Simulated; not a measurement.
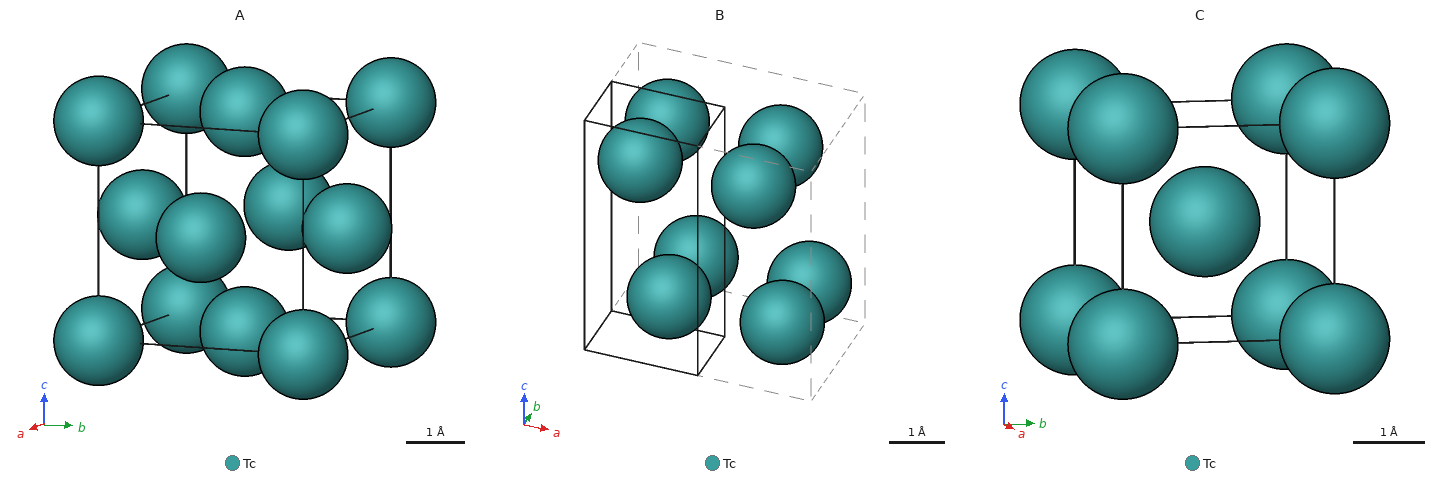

Three structures of Tc, each relaxed to rest (conventional cells in solid outline, small ones repeated, each panel with its own scale). Method: DFT PBE, scalar-relativistic, plane waves, PAW, without spin polarisation.

### Give the type and space group of each panel.

A: face-centred cubic (Cu type), Fm-3m; B: hexagonal close-packed (Mg type), P6_3/mmc; C: body-centred cubic (W type), Im-3m.

### Which of these is lowest in energy, and how far above it do the others lie?

B, then A (+71 meV/atom) and C (+250 meV/atom), energies at zero smearing.

### Collect the results in a table.

| panel | structure | E − E(lowest) (meV/atom) | volume (Å³/atom) | gap (eV) |
| --- | --- | --- | --- | --- |
| B | P6_3/mmc | 0 | 14.4 | metal |
| A | Fm-3m | 71 | 14.5 | metal |
| C | Im-3m | 250 | 14.6 | metal |

Some of these may be structure types tried for this composition rather than known phases, and the most stable form need not be among them. Gaps are taken on the k-mesh, the band path or extra points of each run.

Wall-clock times: PBE single point (2 runs), 1.5 to 1.7 s each; PBE cell relaxation (2 atoms), 21 s. They ran on 2 threads (processor not recorded). Each time covers all that its run computed. The program was a development build.
